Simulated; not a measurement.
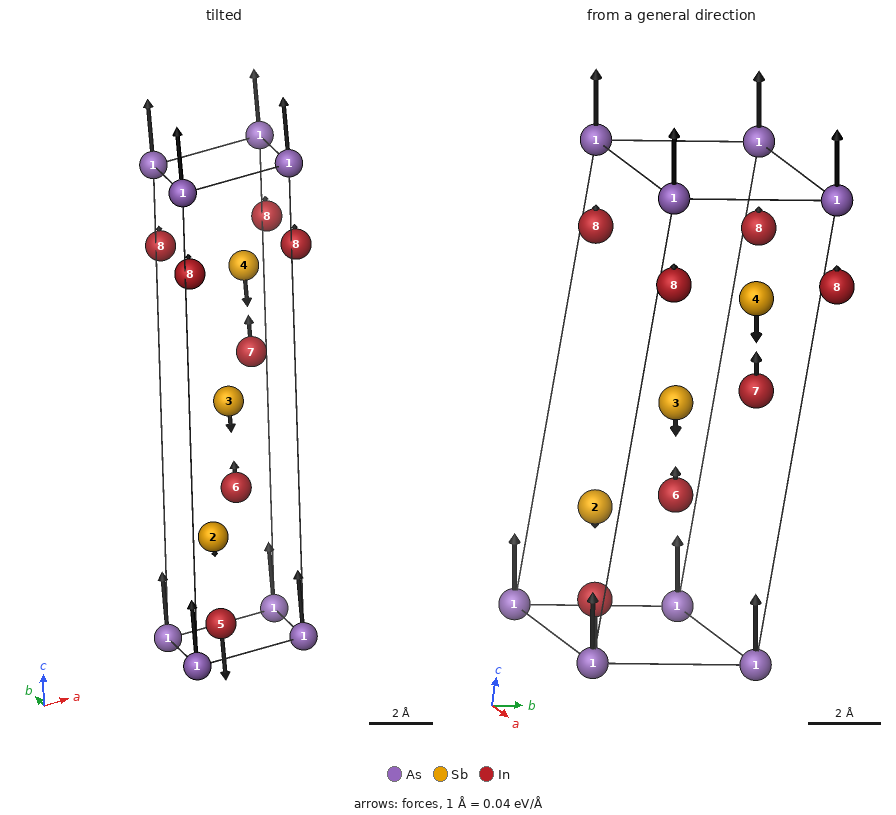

The crystal in a spheres-only representation, seen slightly off an axis and from a general direction. The edges of the cell (the run's own, in a reduced setting) are marked. The arrows are the computed forces on the atoms.

System: In4Sb3As. Setup: unnamed code, DFT, PBE, plane waves, PAW; a 420 eV plane-wave basis, k-points about 0.27 Å⁻¹ apart, Fermi-Dirac smearing of 0.02 eV, no spin polarisation.

> Are the atoms in equilibrium?

No. The atoms still feel forces of up to about 0.07 eV/Å, above a usual threshold of 0.01 to 0.03 eV/Å.

> Which atom feels the largest force?

As1, about 0.07 eV/Å.

The structure comes from a structure type filled with these elements by a generator (whether the compound takes this form wasn't checked). Earlier steps of the study, as a rule a relaxation of our own, may have changed the cell and positions, so they can lie some per cent off the listed ones. A calculation with the program used it as input.

Cost: the PBE band structure behind this (8 atoms in its input) took 9.2 s on 4 threads of AMD EPYC 9R45 (Zen 5), with a peak memory of 1.2 GiB. The host was shared, so the time is rough. The program was a development build.
